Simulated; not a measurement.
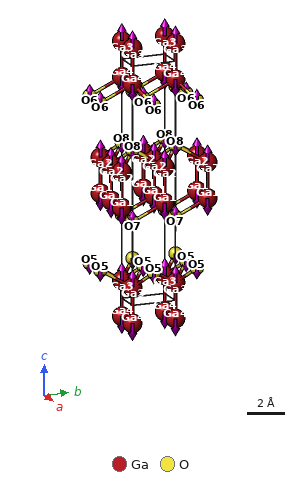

This is a relaxation of a crystal of GaO (a generated structure, set up in P-6m2) (coarse preliminary run). The starting structure is drawn; purple arrows show the displacements (the part carried along by the change of the cell is left out), 5 times their true length.

The picture is a ball-and-stick view of the cell of the calculation, seen slightly off an axis.

These are results of DFT PBE, scalar-relativistic, plane waves, PAW, not measurements. Set-up: plane-wave cutoff 420 eV; k-point mesh 6 × 6 × 2; occupations gaussian; smearing width 0.1 eV; no spin polarisation; cell and atoms relaxed; force threshold 0.05 eV/Å; at most 80 steps.

Q: What happened in the run?

A: After 6 accepted moves (8 points after the start) the energy has fallen by 4.632 eV per cell of the calculation. Largest force component: 11 eV/Å at the start, 0.022 eV/Å at the end. Pressure: 8.71 GPa at the start and −0.06 GPa at the end. At 2 points the geometry stayed and the basis and grid were re-selected for the new cell (energy shift of 36.0 meV per cell of the calculation at most each time). The largest moves relative to the cell, 0.20 Å, are those of Ga1, Ga2, Ga3 and Ga4. Ga1 goes along −c. Largest moves by element: Ga 0.20 Å, O 0.13 Å. The volume changes by +9.7 %, with a = b 3.075 → 3.105 Å (+1.0 %), c 13.077 → 14.071 Å (+7.6 %). Near-neighbour distances that change, for instance: Ga1–Ga2 1.962 → 2.507 Å, Ga1–O7 2.028 → 1.935 Å. Among the angles between lasting bonds that change: Ga4–O6–Ga4 98.6° → 106.7°, O6–Ga4–O6 98.6° → 106.7°, Ga3–Ga4–O6 118.9° → 112.1°. The space group stays P-6m2 (No. 187). The run took 37 s on 2 threads of Arm Neoverse V2, on a shared host, peak memory 0.38 GiB.

Limits of the set-up: without a dispersion correction the spacing of layers or molecules that only dispersion holds together is unreliable.
